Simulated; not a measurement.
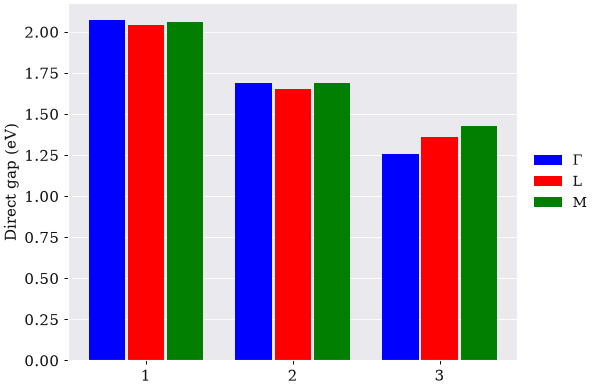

Direct gap at each named k point, by several methods on one cell of CdI2-type SnSe$_{2}$, space group P-3m1, 3 atoms in the cell, relaxed with r2SCAN+rVV10, then under −0.5 % epitaxial xy strain; a = 3.806 Å, c = 6.260 Å (hexagonal axes). All runs are without spin-orbit coupling and carry no moments. Points keep the names that they have in the unstrained cell. The names follow the standardised cell of this lattice; in reduced coordinates of the cell that was run, L is (0.5, 0, 0.5) and M is (0.5, 0, 0). The smallest gap is indirect or lies off these points.

Q: Which column is which method? They are r2SCAN, HSE06 and PBE.

A: 1 is HSE06; 2 is r2SCAN; 3 is PBE.

```
method  program  Γ (eV)  L (eV)  M (eV)
   PBE  unnamed    1.26    1.36    1.43
r2SCAN  unnamed    1.69    1.65    1.69
 HSE06  unnamed    2.07    2.04    2.06
```

Q: Does HSE06 open these direct gaps by one amount over PBE?

A: The shifts are +0.81 eV at Γ, +0.68 eV at L and +0.63 eV at M, and at points that aren't plotted +0.80 eV (A), +0.84 eV (K) and +0.86 eV (H): over the named points that both runs hold, a spread of 0.23 eV on a mean of 0.77 eV, so one shift describes them only roughly.

Settings. PBE: built-in PAW set, 12×12×4 k mesh, 420 eV cutoff, Fermi-Dirac smearing of 0.02 eV. r2SCAN: built-in PAW set, 12×12×4 k mesh, 500 eV cutoff, fixed occupations. HSE06: built-in PAW set, 6×6×4 k mesh, 420 eV cutoff, fixed occupations.

Spin-orbit coupling is left out, which matters for Sn and Se. The cell was built by a generator and needn't be a form met in nature. LDA, GGA and most meta-GGA functionals understate gaps. r2SCAN and HSE06: the PAW data sets were made with another functional. HSE06: the k mesh is thin for exact exchange. Over all k points computed the smallest gap is 0.62 eV in PBE, 0.91 eV in r2SCAN and 1.25 eV in HSE06. The names follow the standardised cell of this lattice; in reduced coordinates of the cell that was run, A is (0, 0, 0.5), K is (0.333, 0.333, 0) and H is (0.333, 0.333, 0.5).

Wall times with 3 atoms in the input: PBE single point, 1.4 s; r2SCAN single point, 2.9 s; HSE06 single point, 65 s. They ran on 2 threads of AMD EPYC 9R45 (Zen 5). Launch command: `dft run input.yaml --threads 2 --pin off --max-ram 2211MiB --backend cpu --events-out ev --progress --plain --runs-dir out`. This isn't a like-for-like benchmark. The hosts were shared, so the times are rough. The program was a development build.
